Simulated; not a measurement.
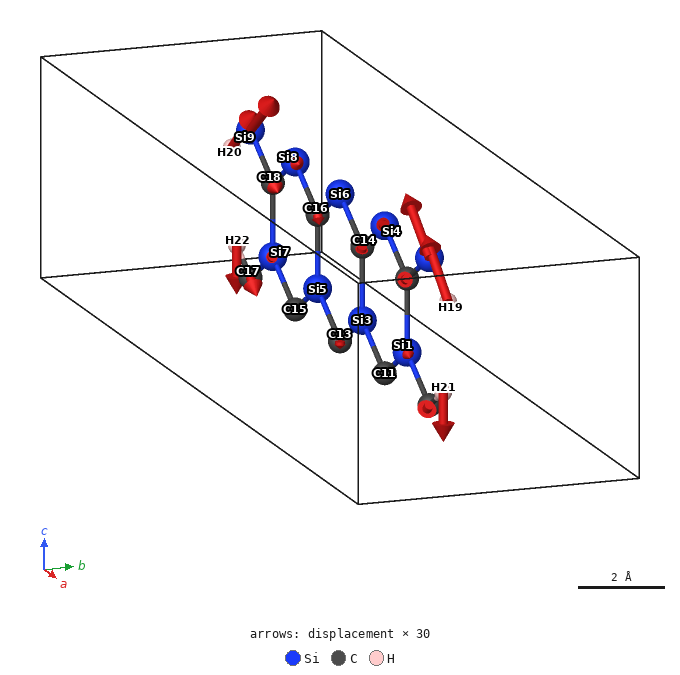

A relaxation of a wire of composition Si9H4C9. The starting structure is drawn; red arrows show the displacements (the part carried along by the change of the cell is left out), 30 times their true length.

The picture is a ball-and-stick view of the cell of the calculation, with the vacuum cut short, seen slightly off an axis.

Case: armchair ribbon, 9 formula units a period, edges capped with H.

All numbers below come from DFT PBE, scalar-relativistic, plane waves, PAW.

Input file:
```yaml
crystal:
  lattice:
    - [24.0, 0.0, 0.0]
    - [0.0, 9.3, 0.0]
    - [0.0, 0.0, 5.363467103]
  atoms:
    - { symbol: Si, position: [0.6935374485, 0.5, 0.3333333333] }
    - { symbol: Si, position: [0.7580499313, 0.5, 0.8333333333] }
    - { symbol: Si, position: [0.5645124828, 0.5, 0.3333333333] }
    - { symbol: Si, position: [0.6290249657, 0.5, 0.8333333333] }
    - { symbol: Si, position: [0.4354875172, 0.5, 0.3333333333] }
    - { symbol: Si, position: [0.5, 0.5, 0.8333333333] }
    - { symbol: Si, position: [0.3064625515, 0.5, 0.3333333333] }
    - { symbol: Si, position: [0.3709750343, 0.5, 0.8333333333] }
    - { symbol: Si, position: [0.2419500687, 0.5, 0.8333333333] }
    - { symbol: C, position: [0.7580499313, 0.5, 0.1666666667] }
    - { symbol: C, position: [0.6290249657, 0.5, 0.1666666667] }
    - { symbol: C, position: [0.6935374485, 0.5, 0.6666666667] }
    - { symbol: C, position: [0.5, 0.5, 0.1666666667] }
    - { symbol: C, position: [0.5645124828, 0.5, 0.6666666667] }
    - { symbol: C, position: [0.3709750343, 0.5, 0.1666666667] }
    - { symbol: C, position: [0.4354875172, 0.5, 0.6666666667] }
    - { symbol: C, position: [0.2419500687, 0.5, 0.1666666667] }
    - { symbol: C, position: [0.3064625515, 0.5, 0.6666666667] }
    - { symbol: H, position: [0.8118156751, 0.5, 0.6944306449] }
    - { symbol: H, position: [0.1881843249, 0.5, 0.6944306449] }
    - { symbol: H, position: [0.7973819184, 0.5, 0.2682800428] }
    - { symbol: H, position: [0.2026180816, 0.5, 0.2682800428] }
basis:
  ecutwfc: 420
kpoints:
  mp_grid: { grid: [1, 1, 6] }
hamiltonian:
  xc: pbe
scf:
  occupations: { method: gaussian, width: 0.05 }
output:
  forces: true
  stress: true
  eigenvalues: true
  populations: true
  write_density: true
  write_potential: true
  elf: true
  volumetric_format: npy
relax:
  adjacent_minimum: "off"
  f_tol: 0.02
  max_steps: 45
  cell: { fix: [a, b, alpha, beta, gamma], stress_tol: 0.03 }
```

Launched with:
```bash
dft run input.yaml --threads 4 --pin off --max-ram 11264MiB --backend cpu --events-out ev --progress --plain --runs-dir out
```

What happened in the run?

After 3 accepted moves (4 points after the start) the energy has fallen by 89.0 meV per cell of the calculation. Largest force component: 1.2 eV/Å at the start, 0.0045 eV/Å at the end. At 1 point the geometry stayed and the basis and grid were re-selected for the new cell (energy shift of 1.4 meV per cell of the calculation at most each time). The largest moves relative to the structure's centre, 0.068 Å, are those of Si2, Si9, H19 and H20. Largest moves by element: H 0.068 Å, Si 0.067 Å, C 0.019 Å. Along the periodic axis the drawn cell goes c 5.363 → 5.383 Å (+0.4 %). Near-neighbour distances that change, for instance: Si2–C10 1.788 → 1.744 Å, Si1–C10 1.788 → 1.776 Å, Si1–C11 1.788 → 1.793 Å. Bond angles that change, for instance: C17–Si9–C18 120.0° → 123.3°, Si8–C18–Si9 120.0° → 117.7°. The run took 73 s on 4 threads of Arm Neoverse V1, on a shared host, peak memory 1.6 GiB.
